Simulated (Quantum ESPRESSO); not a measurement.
# Relaxation of cell and atoms, with input and output: Ta3Ge (part 1 of 3)

The run: relaxation of cell and atoms of Ta3Ge (Fm-3m, 4 atoms in the cell). Method and program: Kohn-Sham DFT of a periodic cell, PBE with D3, unnamed-code NC SR PBE, no spin polarisation (Quantum ESPRESSO 7.5).

The structure was made by swapping elements on the sites of another compound; it need not be a known phase.

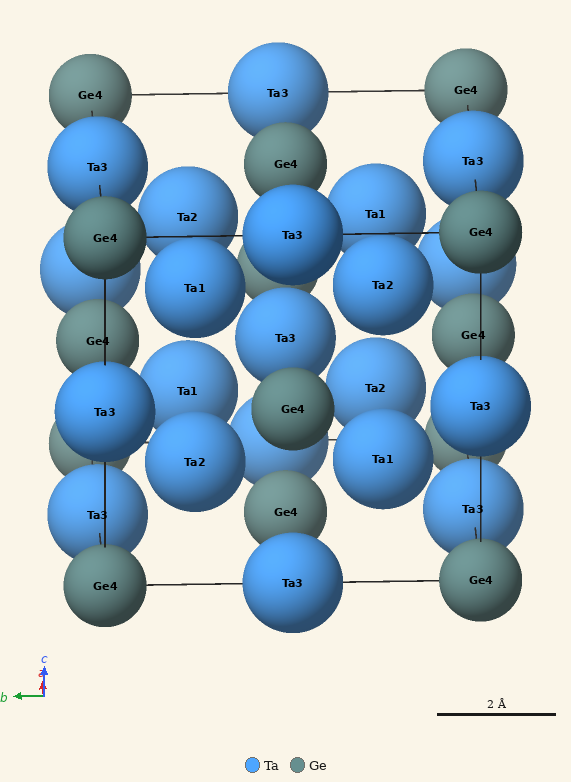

**Figure 1.** The structure (spheres-only view of the cell 4 times as large as that of the calculation, set on its symmetry axes, seen at an oblique angle; atoms are numbered from 1 in the order of the input). An atom can appear more than once, as a periodic image.

Results in brief

| quantity | value |
| --- | --- |
| outcome | converged |
| space group (tolerance 0.01 Å) | Fm-3m (225) |
| electrons treated | 95 |
| free energy | −26632.6359 eV |
| Fermi energy | 25.369 eV |
| gap on the k-point mesh | none (metallic) |
| pressure | 0.02 GPa |
| final volume | 67.96 Å³ |
| largest force (length of the vector) at the end | under 0.001 eV/Å |
| final cell | a = 4.581 Å, b = 4.581 Å, c = 4.581 Å, α = 60.00°, β = 60.00°, γ = 60.00° |
| hardware | 1 thread of Intel Xeon @ 2.90GHz (Ice Lake), 16 GiB of memory available, shared host |
| wall time | 3.7 min |
| peak memory | 0.14 GiB |

Settings noted for this run: diagonalization set to cg; startingwfc set to atomic. Notes on the run: negative rho. Points of doubt noted for this run: coarse mesh. Spin–orbit coupling is left out, which matters for Ta. The k-point mesh may be coarse for a cell of this size, so the results may not be converged.

Input file
```
&CONTROL
  calculation = 'vc-relax'
  prefix = 'pwscf'
  outdir = './tmp'
  pseudo_dir = './pseudo'
  tprnfor = .true.
  tstress = .true.
  disk_io = 'low'
  nstep = 40
  forc_conv_thr = 0.0004
  etot_conv_thr = 1d-05
/
&SYSTEM
  ibrav = 0
  nat = 4
  ntyp = 2
  ecutwfc = 78
  nbnd = 61
  occupations = 'smearing'
  smearing = 'mv'
  degauss = 0.01469973
  vdw_corr = 'grimme-d3'
  dftd3_version = 3
/
&ELECTRONS
  conv_thr = 8d-10
  electron_maxstep = 120
  mixing_beta = 0.5
  diagonalization = 'cg'
  startingwfc = 'atomic'
/
&IONS
  ion_dynamics = 'bfgs'
/
&CELL
  cell_dynamics = 'bfgs'
  press = 0
  press_conv_thr = 0.3
/
ATOMIC_SPECIES
Ta   180.9479 Ta.upf
Ge    72.6300 Ge.upf
CELL_PARAMETERS angstrom
   0.0000000000    3.2115208700    3.2115208700
   3.2115208700    0.0000000000    3.2115208700
   3.2115208700    3.2115208700    0.0000000000
ATOMIC_POSITIONS angstrom
Ta     1.6057604350    1.6057604350    1.6057604350
Ta     4.8172813050    4.8172813050    4.8172813050
Ta     3.2115208700    3.2115208700    3.2115208700
Ge     0.0000000000    0.0000000000    0.0000000000
K_POINTS automatic
3 3 3 0 0 0
```

Command:
```bash
OMP_NUM_THREADS=1 pw.x -in pw.in > pw.out
```

The program's output
```
This program is part of the open-source Quantum ESPRESSO suite
     for quantum simulation of materials; please cite
         "P. Giannozzi et al., J. Phys.:Condens. Matter 21 395502 (2009);
         "P. Giannozzi et al., J. Phys.:Condens. Matter 29 465901 (2017);
         "P. Giannozzi et al., J. Chem. Phys. 152 154105 (2020);
          URL
     in publications or presentations arising from this work. More details at

     Message from routine setup:
     using ibrav=0 with symmetry is DISCOURAGED, use correct ibrav instead

     G-vector sticks info
     --------------------
     sticks:   dense  smooth     PW     G-vecs:    dense   smooth      PW
     Sum        1585    1585    439                41655    41655    6183

     Using Slab Decomposition

     bravais-lattice index     =            0
     lattice parameter (alat)  =       8.5827  a.u.
     unit-cell volume          =     447.0528 (a.u.)^3
     number of atoms/cell      =            4
     number of atomic types    =            2
     number of electrons       =        95.00
     number of Kohn-Sham states=           61
     kinetic-energy cutoff     =      78.0000  Ry
     charge density cutoff     =     312.0000  Ry
     scf convergence threshold =      8.0E-10
     mixing beta               =       0.5000
     number of iterations used =            8  plain     mixing
     energy convergence thresh.=      1.0E-05
     force convergence thresh. =      4.0E-04
     press convergence thresh. =      3.0E-01
     Exchange-correlation= PBE
                           (   1   4   3   4   0   0   0)
     nstep                     =           40

     celldm(1)=   8.582713  celldm(2)=   0.000000  celldm(3)=   0.000000
     celldm(4)=   0.000000  celldm(5)=   0.000000  celldm(6)=   0.000000

     crystal axes: (cart. coord. in units of alat)
               a(1) = (   0.000000   0.707107   0.707107 )
               a(2) = (   0.707107   0.000000   0.707107 )
               a(3) = (   0.707107   0.707107   0.000000 )

     reciprocal axes: (cart. coord. in units 2 pi/alat)
               b(1) = ( -0.707107  0.707107  0.707107 )
               b(2) = (  0.707107 -0.707107  0.707107 )
               b(3) = (  0.707107  0.707107 -0.707107 )

     PseudoPot. # 1 for Ta read from file:
     Ta.upf
     Pseudo is Norm-conserving + core correction, Zval = 27.0
    unnamed make-channels, of a published file: Generated using ONCVPSP code by D. R.
     Using radial grid of 1450 points,  8 beta functions with:
                l(1) =   0
                l(2) =   0
                l(3) =   1
                l(4) =   1
                l(5) =   2
                l(6) =   2
                l(7) =   3
                l(8) =   3

     PseudoPot. # 2 for Ge read from file:
     Ge.upf
     Pseudo is Norm-conserving + core correction, Zval = 14.0
    unnamed make-channels, of a published file: Generated using ONCVPSP code by D. R.
     Using radial grid of 1560 points,  6 beta functions with:
                l(1) =   0
                l(2) =   0
                l(3) =   1
                l(4) =   1
                l(5) =   2
                l(6) =   2

     atomic species   valence    mass     pseudopotential
     Ta               27.00   180.94790     Ta( 1.00)
     Ge               14.00    72.63000     Ge( 1.00)

     48 Sym. Ops., with inversion, found

   Cartesian axes

     site n.     atom                  positions (alat units)
         1        Ta     tau(   1) = (   0.3535534   0.3535534   0.3535534  )
         2        Ta     tau(   2) = (   1.0606602   1.0606602   1.0606602  )
         3        Ta     tau(   3) = (   0.7071068   0.7071068   0.7071068  )
         4        Ge     tau(   4) = (   0.0000000   0.0000000   0.0000000  )

     --------------------------------------------
     DFT-D3 Dispersion Correction (3-body terms):
     --------------------------------------------
       Reference C6 values for interpolation:

         atom   Coordination number   C6
         Ge         0.000           727.09
         Ge         0.943           633.70
         Ge         1.945           573.31
         Ge         2.919           459.90
         Ge         3.897           360.58
         Ta         0.000          2327.65
         Ta         1.946          1319.50
         Ta         2.899           917.54

       Values used:

         atom   Coordination number  R0_AB[au]  C6      C8
         Ta        12.837            3.872    917.54 163439.10
         Ta        12.837            3.872    917.54 163439.10
         Ta        11.215            3.872    917.54 163439.10
         Ge        10.361            3.649    360.58  33210.59

         Molecular C6 ( Ry / a.u.^6 ) =     12056.83

     number of k points=     4  Marzari-Vanderbilt smearing, width (Ry)=  0.0147
                       cart. coord. in units 2pi/alat
        k(    1) = (   0.0000000   0.0000000   0.0000000), wk =   0.0740741
        k(    2) = (   0.2357023   0.2357023  -0.2357023), wk =   0.5925926
        k(    3) = (   0.4714045   0.0000000  -0.0000000), wk =   0.4444444
        k(    4) = (  -0.0000000  -0.4714045   0.4714045), wk =   0.8888889

     Dense  grid:    41655 G-vectors     FFT dimensions: (  50,  50,  50)

     Check: negative core charge=   -0.052845

     Initial potential from superposition of free atoms

     starting charge      94.9964, renormalised to      95.0000
     Starting wfcs are   60 atomic +    1 random wfcs

     Self-consistent Calculation

     iteration #  1     ecut=    78.00 Ry     beta= 0.50
     CG style diagonalization
     ethr =  1.00E-02,  avg # of iterations =  2.5

     Threshold (ethr) on eigenvalues was too large:
     Diagonalizing with lowered threshold

     CG style diagonalization
     ethr =  1.11E-04,  avg # of iterations =  2.8

     total energy              =   -1957.43385493 Ry
     estimated scf accuracy    <       0.11931133 Ry

     iteration #  2     ecut=    78.00 Ry     beta= 0.50
     CG style diagonalization
     ethr =  1.26E-04,  avg # of iterations =  3.3

     total energy              =   -1957.44481621 Ry
     estimated scf accuracy    <       0.06328200 Ry

     iteration #  3     ecut=    78.00 Ry     beta= 0.50
     CG style diagonalization
     ethr =  6.66E-05,  avg # of iterations =  3.1

     total energy              =   -1957.45931664 Ry
     estimated scf accuracy    <       0.00880047 Ry

     iteration #  4     ecut=    78.00 Ry     beta= 0.50
     CG style diagonalization
     ethr =  9.26E-06,  avg # of iterations =  3.3

     total energy              =   -1957.46039220 Ry
     estimated scf accuracy    <       0.00052540 Ry

     iteration #  5     ecut=    78.00 Ry     beta= 0.50
     CG style diagonalization
     ethr =  5.53E-07,  avg # of iterations =  3.5

     total energy              =   -1957.46050334 Ry
     estimated scf accuracy    <       0.00009226 Ry

     iteration #  6     ecut=    78.00 Ry     beta= 0.50
     CG style diagonalization
     ethr =  9.71E-08,  avg # of iterations =  3.2

     total energy              =   -1957.46051995 Ry
     estimated scf accuracy    <       0.00000154 Ry

     iteration #  7     ecut=    78.00 Ry     beta= 0.50
     CG style diagonalization
     ethr =  1.62E-09,  avg # of iterations =  4.5

     total energy              =   -1957.46052206 Ry
     estimated scf accuracy    <       0.00000074 Ry

     iteration #  8     ecut=    78.00 Ry     beta= 0.50
     CG style diagonalization
     ethr =  7.74E-10,  avg # of iterations =  3.3

     total energy              =   -1957.46052216 Ry
     estimated scf accuracy    <       0.00000006 Ry

     iteration #  9     ecut=    78.00 Ry     beta= 0.50
     CG style diagonalization
     ethr =  6.01E-11,  avg # of iterations =  3.5

     total energy              =   -1957.46052217 Ry
     estimated scf accuracy    <       0.00000005 Ry

     iteration # 10     ecut=    78.00 Ry     beta= 0.50
     CG style diagonalization
     ethr =  5.06E-11,  avg # of iterations =  3.1

     total energy              =   -1957.46052218 Ry
     estimated scf accuracy    <          2.8E-09 Ry

     iteration # 11     ecut=    78.00 Ry     beta= 0.50
     CG style diagonalization
     ethr =  2.97E-12,  avg # of iterations =  3.3

     End of self-consistent calculation

          k = 0.0000 0.0000 0.0000 (  5161 PWs)   bands (ev):

   -41.5600 -41.5056 -41.0266  -8.2190  -8.2190  -8.2190  -8.2079  -8.2079
    -8.2079  -7.4144  -7.4144  -7.4144   1.2410   1.2410   1.2410   1.2651
     1.2651   6.6235   6.6319   6.6515   6.6515   6.6515   6.6655   6.6655
     6.6655   6.6688   6.6688   6.6688   6.6783   6.6783   6.6783   7.1202
     7.1202   7.1202   7.1797   7.1797   7.1797   7.2471  14.6717  21.9746
    21.9746  21.9746  22.3364  22.3364  25.2095  25.2095  25.2095  25.2650
    28.9373  28.9373  28.9373  30.3067  30.3067  30.9446  30.9446  30.9807
    30.9807  30.9807  33.8565  36.2858  40.0409

          k = 0.2357 0.2357-0.2357 (  5237 PWs)   bands (ev):

   -41.5403 -41.5144 -41.0380  -8.3529  -8.3529  -8.3424  -8.1080  -8.1080
    -8.0436  -7.4704  -7.3780  -7.3780   1.2337   1.2391   1.2391   1.2671
     1.2671   6.6278   6.6319   6.6549   6.6549   6.6550   6.6615   6.6615
     6.6622   6.6701   6.6708   6.6708   6.6748   6.6757   6.6757   7.1189
     7.1203   7.1203   7.1777   7.1777   7.1796   7.2463  15.8366  20.1785
    21.6881  21.6881  23.8387  24.0059  24.0059  24.9602  24.9602  26.5419
    27.0497  27.0497  28.2557  29.6391  29.6391  30.0442  30.0442  31.6545
    32.8322  33.1966  33.1966  35.1024  36.5340

          k = 0.4714 0.0000-0.0000 (  5193 PWs)   bands (ev):

   -41.5367 -41.5141 -41.0420  -8.4988  -8.4988  -8.2564  -7.9960  -7.9879
    -7.9879  -7.6141  -7.3450  -7.3450   1.2329   1.2377   1.2377   1.2663
     1.2669   6.6288   6.6326   6.6492   6.6562   6.6562   6.6579   6.6579
     6.6635   6.6671   6.6671   6.6672   6.6815   6.6822   6.6822   7.1194
     7.1194   7.1202   7.1763   7.1786   7.1786   7.2462  16.0809  19.6227
    22.5820  22.9616  22.9616  23.2660  23.5374  25.0080  25.0080  26.9557
    26.9557  27.5797  27.6570  28.4910  30.0543  30.2129  30.8032  31.5354
    31.5354  31.7289  34.6731  35.2752  36.0496

          k =-0.0000-0.4714 0.4714 (  5202 PWs)   bands (ev):

   -41.5242 -41.5229 -41.0461  -8.4758  -8.4680  -8.2255  -8.2069  -8.0179
    -7.9432  -7.4465  -7.4001  -7.3482   1.2331   1.2339   1.2375   1.2669
     1.2676   6.6313   6.6314   6.6519   6.6541   6.6545   6.6603   6.6605
     6.6613   6.6640   6.6680   6.6688   6.6793   6.6799   6.6843   7.1188
     7.1198   7.1198   7.1767   7.1771   7.1784   7.2459  16.4857  20.6205
    20.7736  22.2727  22.6784  24.1346  24.6508  25.0828  25.7712  25.9876
    26.1822  26.7514  27.7151  28.7080  29.8119  30.4721  30.7042  30.7918
    30.9852  32.8000  34.8753  35.2858  36.4002

     the Fermi energy is    26.0976 ev

!    total energy              =   -1957.46052218 Ry
     estimated scf accuracy    <          2.4E-10 Ry
     smearing contrib. (-TS)   =      -0.00039406 Ry
     internal energy E=F+TS    =   -1957.46012812 Ry

     The total energy is F=E-TS. E is the sum of the following terms:
     one-electron contribution =    -667.51077248 Ry
     hartree contribution      =     441.10082624 Ry
     xc contribution           =    -339.44159344 Ry
     ewald contribution        =   -1391.46975826 Ry
     DFT-D3 Dispersion         =      -0.13883018 Ry

     convergence has been achieved in  11 iterations

     Forces acting on atoms (cartesian axes, Ry/au):

     atom    1 type  1   force =     0.00000000    0.00000000    0.00000000
     atom    2 type  1   force =     0.00000000    0.00000000   -0.00000000
     atom    3 type  1   force =    -0.00000000   -0.00000000    0.00000000
     atom    4 type  2   force =    -0.00000000   -0.00000000    0.00000000

     Total force =     0.000000     Total SCF correction =     0.000000

     Computing stress (Cartesian axis) and pressure

          total   stress  (Ry/bohr**3)                   (kbar)     P=       54.01
   0.00036714  -0.00000000  -0.00000000           54.01       -0.00       -0.00
  -0.00000000   0.00036714  -0.00000000           -0.00       54.01       -0.00
  -0.00000000  -0.00000000   0.00036714           -0.00       -0.00       54.01

     BFGS Geometry Optimization
     Energy error            =      4.4E-03 Ry
     Gradient error          =      4.5E-30 Ry/Bohr
     Cell gradient error     =      5.4E+01 kbar

     number of scf cycles    =   1
     number of bfgs steps    =   0

     enthalpy           new  =   -1957.4605221798 Ry

     new trust radius        =       0.0388137834 bohr
     new conv_thr            =       0.0000000008 Ry

     new unit-cell volume =    459.47612 a.u.^3 (    68.08734 Ang^3 )
     density =     15.01040 g/cm^3

CELL_PARAMETERS (angstrom)
  -0.000000000   3.240998143   3.240998143
   3.240998143  -0.000000000   3.240998143
   3.240998143   3.240998143  -0.000000000

ATOMIC_POSITIONS (angstrom)
Ta               1.6204990717        1.6204990717        1.6204990717
Ta               4.8614972152        4.8614972152        4.8614972152
Ta               3.2409981434        3.2409981434        3.2409981434
Ge              -0.0000000000       -0.0000000000        0.0000000000

     NEW-OLD atomic charge density approx. for the potential
     New effective cutoffs (rho, wfc):  306.27   76.57

     Check: negative core charge=   -0.051457

     negative rho (up, down):  4.850E-07 0.000E+00

     Self-consistent Calculation

     iteration #  1     ecut=    78.00 Ry     beta= 0.50
     CG style diagonalization
     ethr =  1.00E-06,  avg # of iterations =  5.1

     Threshold (ethr) on eigenvalues was too large:
     Diagonalizing with lowered threshold

     CG style diagonalization
     ethr =  7.41E-08,  avg # of iterations =  2.8

     negative rho (up, down):  3.744E-08 0.000E+00

     total energy              =   -1957.46257742 Ry
     estimated scf accuracy    <       0.00006984 Ry

     iteration #  2     ecut=    78.00 Ry     beta= 0.50
     CG style diagonalization
     ethr =  7.35E-08,  avg # of iterations =  3.2

     total energy              =   -1957.46259062 Ry
     estimated scf accuracy    <       0.00001230 Ry

     iteration #  3     ecut=    78.00 Ry     beta= 0.50
     CG style diagonalization
     ethr =  1.29E-08,  avg # of iterations =  3.2

     total energy              =   -1957.46259209 Ry
     estimated scf accuracy    <       0.00000458 Ry

     iteration #  4     ecut=    78.00 Ry     beta= 0.50
     CG style diagonalization
     ethr =  4.83E-09,  avg # of iterations =  3.1

     total energy              =   -1957.46259298 Ry
     estimated scf accuracy    <       0.00000129 Ry

     iteration #  5     ecut=    78.00 Ry     beta= 0.50
     CG style diagonalization
     ethr =  1.36E-09,  avg # of iterations =  3.0

     total energy              =   -1957.46259314 Ry
     estimated scf accuracy    <       0.00000002 Ry
```
